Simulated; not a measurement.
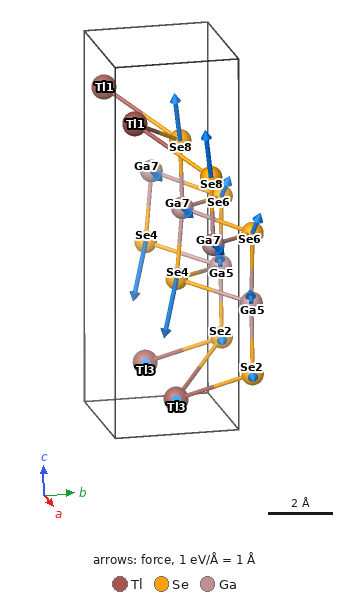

Starting geometry of crystalline TlGaSe2 (a generated structure, set up in P1) with the computed forces as blue arrows. Style: ball-and-stick. Shown: the cell of the calculation, repeated 2 × 1 × 1 with one cell outlined, slightly off an axis.

Case: shaken.

Theory: DFT, PBEsol, plane waves, PAW. Set-up: plane-wave cutoff 420 eV; k-point mesh 4 × 4 × 2; occupations fermi dirac; smearing width 0.05 eV; no spin polarisation; cell and atoms relaxed; force threshold 0.01 eV/Å; at most 120 steps.

> Is this structure relaxed? If not, where do the atoms go?

It isn't relaxed: the largest force vector, on Se4, is 1.97 eV/Å. The final displacements follow the starting forces only in part (cosine between the two patterns 0.39). Ga7 moves most relative to the cell: 0.59 Å along [1 3 0]. By element the largest moves are Ga 0.59 Å, Se 0.32 Å, Tl 0.31 Å. The drawn cell changes as follows: a 3.920 → 4.185 Å (+6.8 %), b 3.973 → 4.185 Å (+5.3 %), c 12.159 → 11.514 Å (−5.3 %), α 90.1° → 92.5°, β 90.2° → 92.0°, γ 89.3° → 90.0°; the volume changes by +6.3 %. Near-neighbour distances that change, for instance: Se6–Ga7 2.938 → 3.466 Å, Se4–Ga5 2.980 → 3.479 Å, Se4–Ga5 (another image) 3.028 → 3.462 Å, Se2–Tl3 2.908 → 3.118 Å. Among the angles between lasting bonds that change: Se4–Ga7–Se8 172.1° → 138.6°, Se2–Ga5–Se6 171.1° → 138.6°, Tl1–Se8–Ga7 114.9° → 95.0°. The space group stays P1 (No. 1). The energy falls by 95.0 meV per atom in 12 accepted moves (13 points after the start). Largest force component: 1.9 eV/Å at the start, 0.0092 eV/Å at the end. The pressure goes from 4.28 to 0.00 GPa. At 1 point the geometry stayed and the basis and grid were re-selected for the new cell (energy shift of 0.3 meV per atom at most each time).

Cost: the PBEsol relaxation behind this (8 atoms in its input) took 76 s of wall time on 4 threads of Arm Neoverse V2, with a peak memory of 0.68 GiB. The command was `dft run input.yaml --threads 4 --pin off --max-ram 4608MiB --backend cpu --events-out ev --progress --plain --runs-dir out`. The host was shared, so the time is rough. The program was a development build.
